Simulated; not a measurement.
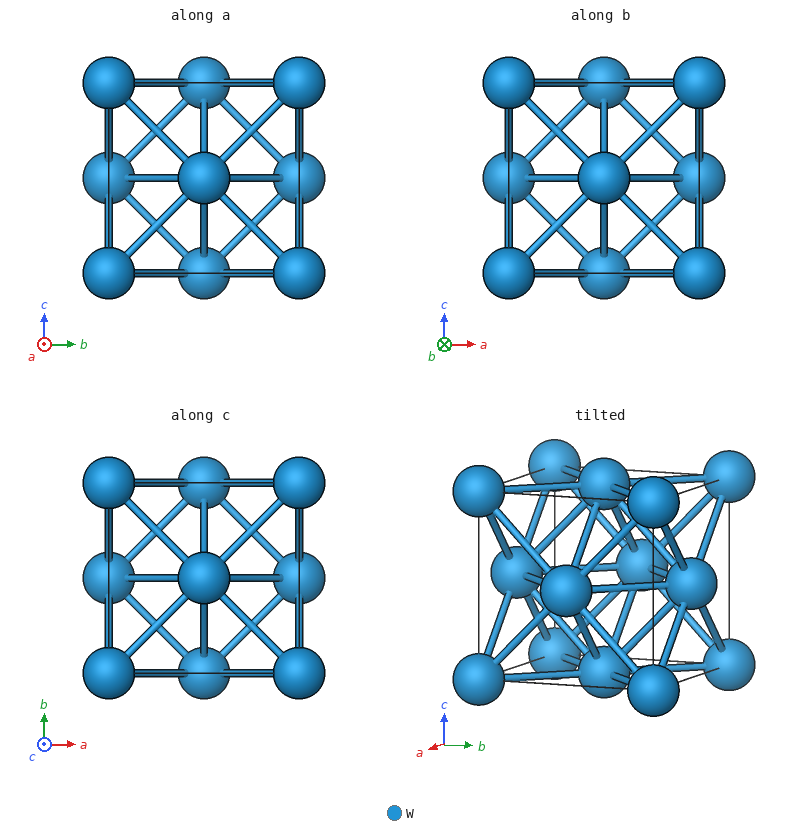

Figure: ball-and-stick view along the a axis, along the b axis, along the c axis and slightly off an axis. Lines trace the edges of the conventional unit cell.

Lattice parameters: a = 3.927 Å, b = 3.927 Å, c = 3.927 Å, α = 90.00°, β = 90.00°, γ = 90.00°.

Q: Give the atomic positions as a table of Wyckoff sites.

A: Space group Fm-3m (No. 225).
```
atom  site       x       y       z
   W    4a  0.0000  0.0000  0.0000
```

The cell started as a structure type filled with this element by a generator (whether the element takes this form wasn't checked). Earlier steps of the study may have refined or changed the cell and positions. A calculation with the program used it as input.

At this level of theory the cell isn't at rest (compressed, at 28 GPa), so its distances can differ from those at equilibrium, the more so the softer the solid.

Timing: the PBE equation of state behind this took 5.8 s of wall time on one thread (processor not recorded). The program was a development build.
